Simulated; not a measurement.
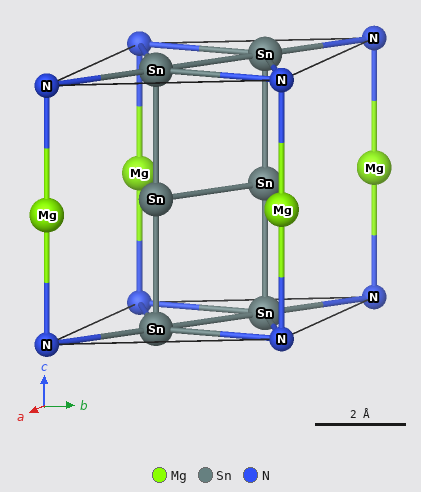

The structure (ball-and-stick view of the cell of the calculation, seen slightly off an axis). An atom can appear more than once, as a periodic image.

# Band-structure calculation, with input and output: MgSn$_{4}$N

System: MgSn$_{4}$N (6 atoms in the cell).
Method: DFT PBE, scalar-relativistic, plane waves, PAW, no spin polarisation.

The structure was made by a generator, so it may or may not be a known phase. Figures and captions count atoms from 1; the log counts them from 0 in places.

### Output
```
scf.n_extra_bands = 15 over 36 filled bands (N_el = 71.0): the run solves 51 bands
Engine: dft, x86_64-unknown-linux-gnu
Pseudopotentials: kind: paw
Pseudopotential: Mg, paw, valence charge 10, recommended cutoff 420 eV (normal), Mg.paw
Pseudopotential: Sn, paw, valence charge 14, recommended cutoff 420 eV (normal), Sn.paw
Pseudopotential: N, paw, valence charge 5, recommended cutoff 420 eV (normal), N.paw
Functional definition: PBE
  parameter kappa = 0.804
  parameter beta = 0.06672455060314922
  exchange = pbe_x(kappa = kappa, mu = beta*pi^2/3)
  correlation = pbe_c(beta = beta)
Crystal: 6 atoms, lattice volume = 140.356 Å³
Basis set: ecut = 420 eV, 2761 PW (Γ), exchange–correlation on 72×72×80 points (8 copies of the dense FFT grid, shifted against one another)
Bands: 51, of which v1, the nominal top of the filled ones, is band 36 counted from 1 (35 counted from 0)
Symmetry: 24 space group operations
Space group: P6/mmm (ITA 191), of the structure as read, at distance tolerance 5.2e-5 Å
k-points: 95 of 1152
Non-local potential: Mg, projectors of the file, l = 0: 3, l = 1: 2, l = 2: 1
Non-local potential: Sn, projectors of the file, l = 0: 2, l = 1: 2, l = 2: 2, l = 3: 2
Non-local potential: N, projectors of the file, l = 0: 2, l = 1: 2, l = 2: 1
PAW form: soft (Blöchl's): semilocal exchange-correlation on the pseudo side does not see the compensation charge
PAW one-centre angular grid: Mg, 110 points (default); XC on 64 Gauss nodes
PAW one-centre angular grid: Sn, 590 points (default); XC on 64 Gauss nodes
PAW one-centre angular grid: N, 110 points (default); XC on 64 Gauss nodes
Initial density: superposition of atomic densities (neutral atoms: chi_scale 0, normalization atom), corrected by the library's trained network
Initial wavefunctions: pseudopotential atomic-orbital guess
Functional: x = pbe(κ = 0.804, μ = 0.2195149727645171), c = pbe(β = 0.06672455060314922)
SCF iter   1: F=—  HF=-26400.964028 eV  |F-HF|=—  |Δ(HF+E_count)|=         —  Δρ=3.55e-3  dr2=1.75e-2  ethr=1.77e-3  ⟨swp⟩=7.9  Hψ=22528  notcnv=0  defer=288
preconditioner: auto → Kerker (q_TF=auto, 2.435 Å⁻¹)  [metal: Δε(μ)=0.026 eV  Ē_g=20.383 eV  σ=0.100 eV  W_gap=0.15  n_scr=28 (ndim 8)  ℏωp=24.9 eV  f_vac=0.000  D(μ)=2.54/eV (n_scr^D=20)]
SCF iter   2: F=—  HF=-26400.962383 eV  |F-HF|=—  |Δ(HF+E_count)|=   1.64e-3  Δρ=1.76e-3  dr2=6.09e-3  ethr=2.47e-5  ⟨swp⟩=1.7  Hψ=5968  notcnv=0  defer=315
SCF iter   3: F=—  HF=-26400.961362 eV  |F-HF|=—  |Δ(HF+E_count)|=   1.02e-3  Δρ=3.35e-4  dr2=4.53e-4  ethr=8.58e-6  ⟨swp⟩=1.8  Hψ=4637  notcnv=0  defer=315
SCF iter   4: F=—  HF=-26400.961280 eV  |F-HF|=—  |Δ(HF+E_count)|=   8.12e-5  Δρ=1.02e-4  dr2=2.01e-5  ethr=6.39e-7  ⟨swp⟩=2.1  Hψ=6864  notcnv=0  defer=315
SCF iter   5: F=—  HF=-26400.961288 eV  |F-HF|=—  |Δ(HF+E_count)|=   7.55e-6  Δρ=3.36e-5  dr2=1.59e-6  ethr=2.84e-8  ⟨swp⟩=2.0  Hψ=7093  notcnv=0  defer=315
SCF iter   6: F=—  HF=-26400.961288 eV  |F-HF|=—  |Δ(HF+E_count)|=  2.11e-10  Δρ=1.16e-5  dr2=4.08e-7  ethr=2.23e-9  ⟨swp⟩=2.0  Hψ=4386  notcnv=0  defer=315
SCF iter   7: F=-26400.961288 eV  HF=-26400.961288 eV  |F-HF|=6.59e-9  |Δ(HF+E_count)|=   7.81e-8  Δρ=2.71e-6  dr2=1.60e-8  ethr=1.41e-10  ⟨swp⟩=14.9  Hψ=39190  notcnv=0
SCF 1 converged in 7 iterations: F = -26400.961288 eV  dr2 = 1.60e-8
  greatest PAW one-centre occupation: 1.000 electrons in one spin orbital (limit 2), on the Mg atom at site 0 (counted from 0), in its partial waves of l = 0
NSCF: frozen V_eff on 129 k-points
NSCF: frozen V_eff on 162 k-points
SCF converged after 7 iterations
Free energy (F): -26400.961288 eV
Harris-Foulkes:  -26400.961288 eV  (|F-HF|=6.59e-9)
Internal energy: -26400.948861 eV  (E = F + TS)
E sigma→0 (E₀):  -26400.955075 eV
Entropy (-TS):   -0.012427 eV (-2.071 meV/atom)
Fermi energy:    9.342456 eV
--- Per-component energies (eV) ---
  E_band       = -710.886962
  E_kinetic    = 941.942317
  E_local      = -5307.631805  (includes V_loc(G=0)·N_el)
  E_nonlocal   = 13.089139
  E_hartree    = 2801.606048
  E_xc         = -1616.447866
  E_vxc        = -494.122438  (∫ρ·V_xc dr)
  E_paw        = -16963.746283  (= ΣΔE_a)
  E_vpaw       = -1467.376276  (= ΣTr[D̂ρ^β])
  E_aug_tail   = 0.000077  (compensation charges beyond the density's cutoff)
  E_ewald      = -6269.760488
  E_smearing   = -0.012427  (= −TS)
  E_closure    = -0.000000  (closes the sum)
  Σ components = -26400.961288   (vs F -26400.961288, Δ=0.00e0)
--- Forces (eV/Å), atoms counted from 1 ---
  atom   1  Mg    -0.00000000     0.00000000     0.00000000
  atom   2  Sn     0.00000000    -0.00000000     0.00000000
  atom   3  Sn    -0.00000000     0.00000000    -0.00000000
  atom   4  Sn     0.00000000     0.00000000    -0.00000000
  atom   5  Sn    -0.00000000    -0.00000000     0.00000000
  atom   6  N     -0.00000000     0.00000000     0.00000000
  max |Σ_I F_I| component: 5.55e-17 eV/Å
--- Stress (GPa, compression-positive) ---
       -0.014230       0.000000      -0.000000
        0.000000      -0.014230       0.000000
       -0.000000       0.000000      -0.017976
  P = ⅓ Tr σ = -0.0155 GPa (-0.155 kbar)
--- Band table (eV; the first three rows and the last of 95) ---
  k-point 0: bands = ["-67.0411", "-33.8076", "-33.8076", "-33.7728", "-12.3757", "-12.2441", "-12.1733", "-12.1733", "-12.1339", "-12.1339", "-12.1123", "-12.1123", "-12.0714", "-12.0714", "-12.0248", "-12.0248", "-12.0021", "-12.0021", "-11.9822", "-11.9822", "-11.9203", "-11.9111", "-11.9111", "-11.7386", "-3.0134", "-0.8002", "2.6712", "3.8366", "4.6716", "6.5823", "6.5823", "7.3450", "7.3450", "8.1851", "8.7427", "8.8663", "9.4898", "9.4898", "9.8343", "9.8343", "11.1897", "14.5379", "14.5379", "15.1439", "15.1439", "15.2305", "15.2305", "15.4848", "17.7457", "19.1073", "20.8149"]
  k-point 1: bands = ["-67.0411", "-33.8076", "-33.8076", "-33.7728", "-12.3585", "-12.2253", "-12.1664", "-12.1664", "-12.1332", "-12.1332", "-12.1130", "-12.1130", "-12.0655", "-12.0655", "-12.0241", "-12.0241", "-12.0028", "-12.0028", "-11.9895", "-11.9895", "-11.9378", "-11.9172", "-11.9172", "-11.7583", "-2.9965", "-0.7766", "2.2575", "3.9021", "5.2495", "6.6490", "6.6490", "7.2998", "7.3751", "7.3751", "8.7856", "9.3030", "9.3030", "9.7637", "9.7637", "9.7988", "11.3702", "14.7062", "14.7062", "14.7100", "14.8457", "14.8457", "15.8887", "15.8887", "17.2737", "20.0034", "20.0888"]
  k-point 2: bands = ["-67.0411", "-33.8076", "-33.8076", "-33.7728", "-12.3094", "-12.1716", "-12.1470", "-12.1470", "-12.1311", "-12.1311", "-12.1144", "-12.1144", "-12.0490", "-12.0490", "-12.0223", "-12.0223", "-12.0103", "-12.0103", "-12.0043", "-12.0043", "-11.9874", "-11.9345", "-11.9345", "-11.8141", "-2.9546", "-0.7077", "1.5905", "4.0996", "6.3547", "6.3998", "6.8424", "6.8424", "7.4537", "7.4537", "8.6416", "8.8573", "8.8573", "9.5907", "9.5907", "11.2516", "11.7565", "13.2234", "14.4172", "14.4172", "15.6583", "15.6583", "16.5572", "16.8053", "16.8053", "18.3281", "21.2347"]
  k-point 94: bands = ["-67.0411", "-33.8077", "-33.8077", "-33.7728", "-12.2241", "-12.2149", "-12.1503", "-12.1503", "-12.1469", "-12.1469", "-12.0945", "-12.0855", "-12.0416", "-12.0416", "-12.0310", "-12.0310", "-11.9896", "-11.9896", "-11.9879", "-11.9879", "-11.9877", "-11.9750", "-11.9122", "-11.9103", "-2.6070", "1.2698", "1.2698", "1.6349", "1.6349", "4.6374", "7.5321", "8.4536", "8.4536", "8.7179", "9.9648", "9.9648", "11.5305", "11.5305", "11.7926", "11.7926", "12.6340", "12.6841", "12.6841", "13.4108", "15.8661", "16.5385", "17.2939", "17.7528", "17.7528", "17.8113", "18.7533"]
--- Löwdin populations: 6 sites ---
  site symbol       q [e]
     0     Mg      8.6420
     1     Sn     14.3187
     2     Sn     14.3187
     3     Sn     13.7873
     4     Sn     13.7873
     5      N      5.8127
  spilling = 0.004694 (of n_electrons = 71.000000)
--- Bader charges: 6 sites ---
  site symbol  charge [e]  shift [e]
     0     Mg      1.4431     0.0000
     1     Sn     -0.4718     0.0000
     2     Sn     -0.4718     0.0000
     3     Sn      0.3068     0.0000
     4     Sn      0.3068     0.0000
     5      N     -1.1130     0.0000
  estimated error of the sums over rays = 3.8e-4 e
```

### File bader_charges.tsv
```
# site	symbol	x_ang	y_ang	z_ang	partial_charge_e	electrons	volume_ang3	relative_density_drop	shared_charge_e	partial_wave_shift_e
# quadrature_error_electrons = 3.8e-4
0	Mg	0.0000	0.0000	2.9329	1.44313	10.55687	8.85	-	1.44313	0.00003
1	Sn	0.0000	3.0348	2.9329	-0.47183	50.47183	30.02	-	-0.47183	0.00001
2	Sn	2.6282	1.5174	2.9329	-0.47183	50.47183	30.02	-	-0.47183	0.00001
3	Sn	0.0000	3.0348	0.0000	0.30675	49.69325	25.13	-	0.30675	0.00000
4	Sn	2.6282	1.5174	0.0000	0.30675	49.69325	25.13	-	0.30675	0.00000
5	N	0.0000	0.0000	0.0000	-1.11299	8.11299	21.21	-	-1.11299	0.00001
```

### File populations.tsv
```
# site	symbol	l	j	q
# orbitals = lowdin
# n_electrons = 71.000000
# spilling = 0.004694
0	Mg	0_2S	-	1.995960
0	Mg	0_3S	-	0.646254
0	Mg	1_2P	-	5.999798
1	Sn	0_5S	-	1.562742
1	Sn	1_5P	-	2.764102
1	Sn	2_4D	-	9.991833
2	Sn	0_5S	-	1.562742
2	Sn	1_5P	-	2.764102
2	Sn	2_4D	-	9.991833
3	Sn	0_5S	-	1.552610
3	Sn	1_5P	-	2.241877
3	Sn	2_4D	-	9.992845
4	Sn	0_5S	-	1.552610
4	Sn	1_5P	-	2.241877
4	Sn	2_4D	-	9.992845
5	N	0_2S	-	1.922564
5	N	1_2P	-	3.890137
```

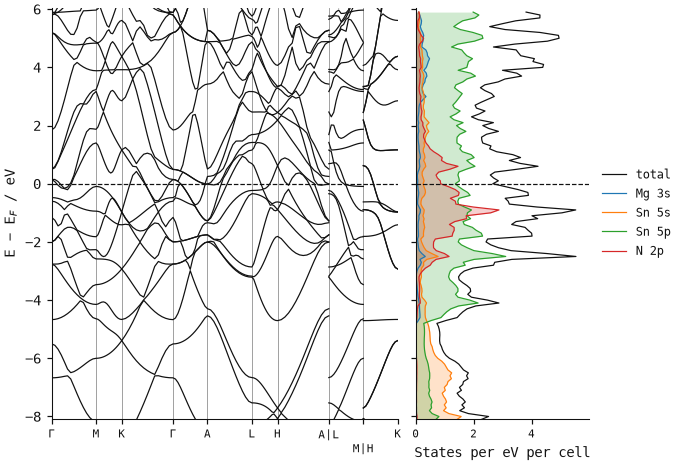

Band structure along Γ–M–K–Γ–A–L–H–A|L–M|H–K and density of states (projected on Löwdin-orthogonalised atomic shells), with energies from the Fermi level. Bands cross the Fermi level: a metal at this level of theory.

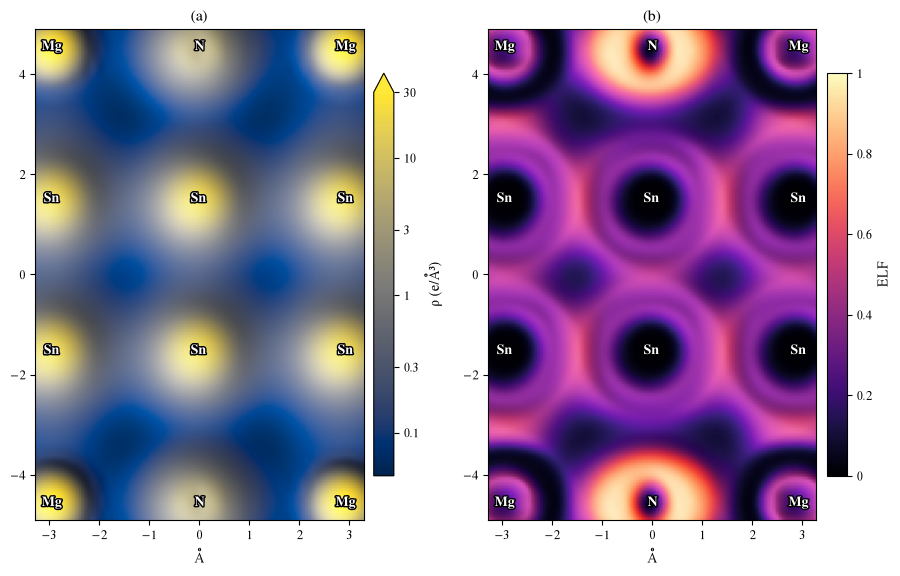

(a) valence pseudo-density; (b) electron localisation function on the (110) plane of the conventional cell. Atoms in the plane: Mg, Sn and N. Sn–Sn (2.93 Å): ρ is about 0.29 e/Å³ halfway; the ELF is about 0.55 at the midpoint; no localised pair between them. Sn–Sn (3.03 Å): the density is about 0.24 e/Å³ at the midpoint; the ELF is about 0.45 at the midpoint (no localised pair between them). Away from the nuclei the density in this plane falls to 0.05 e/Å³ at its lowest. In a PAW calculation such maps are meaningful between the atoms, not at the nuclei.

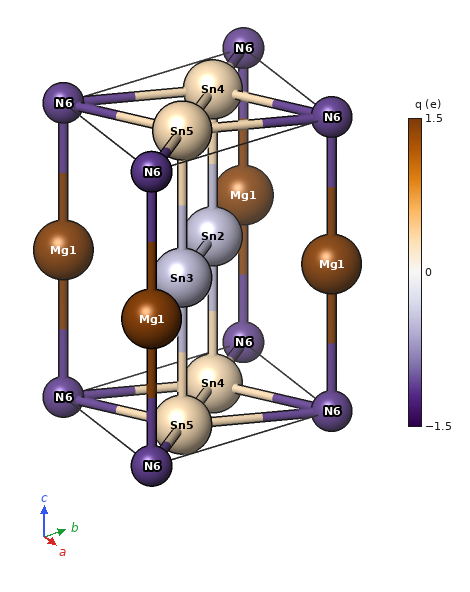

Bader charges, as the colour of each atom (ball-and-stick view of the cell of the calculation, seen slightly off an axis; atoms are numbered from 1 in the order of the input). By element: Mg +1.44, Sn −0.47 to +0.31 and N −1.11 e.

The run was set up as follows.

### Input file
```yaml
crystal:
  lattice:
    - [5.25638416, 0.0, 0.0]
    - [-2.62819208, 4.5521622146, 0.0]
    - [0.0, 0.0, 5.8657958131]
  atoms:
    - { symbol: Mg, position: [0.0, 0.0, 0.5] }
    - { symbol: Sn, position: [0.3333333333, 0.6666666667, 0.5] }
    - { symbol: Sn, position: [0.6666666667, 0.3333333333, 0.5] }
    - { symbol: Sn, position: [0.3333333333, 0.6666666667, 0.0] }
    - { symbol: Sn, position: [0.6666666667, 0.3333333333, 0.0] }
    - { symbol: "N", position: [0.0, 0.0, 0.0] }
basis:
  ecutwfc: 420
kpoints:
  mp_grid: { grid: [12, 12, 8] }
  band_path:
    path:
      - [[0.0, 0.0, 0.0], [0.5, 0.0, 0.0], [0.33333333, 0.33333333, 0.0], [0.0, 0.0, 0.0], [0.0, 0.0, 0.5], [0.5, 0.0, 0.5], [0.33333333, 0.33333333, 0.5], [0.0, 0.0, 0.5]]
      - [[0.5, 0.0, 0.5], [0.5, 0.0, 0.0]]
      - [[0.33333333, 0.33333333, 0.5], [0.33333333, 0.33333333, 0.0]]
    npoints: 14
hamiltonian:
  xc: pbe
scf:
  occupations: { method: gaussian, width: 0.1 }
  n_extra_bands: 15
output:
  forces: true
  stress: true
  eigenvalues: true
  populations: true
  dos: { projected: true, de: 0.02, nscf_kmesh: { grid: [15, 15, 10] } }
  bader: true
  write_density: true
  write_potential: true
  elf: true
  volumetric_format: npy
```

Command:
```bash
dft run input.yaml --threads 1 --pin off --max-ram 2560MiB --backend cpu --events-out ev --progress --plain --runs-dir out
```

### Results in brief

| quantity | value |
| --- | --- |
| outcome | converged |
| space group (tolerance 0.01 Å) | P6/mmm (191) |
| electrons treated | 71 |
| free energy | −26400.9613 eV |
| Fermi energy | 9.342 eV |
| gap on the k-point mesh | none (metallic) |
| pressure | −0.02 GPa |
| largest force (length of the vector) | under 0.001 eV/Å |
| hardware | 1 thread of Intel Xeon @ 2.50GHz (Skylake/Cascade Lake), 189 GiB of memory available, shared host |
| wall time | 4.5 min |
| peak memory | 0.97 GiB |

### Remarks

The cell holds an odd number of electrons but the run has no spin polarisation.
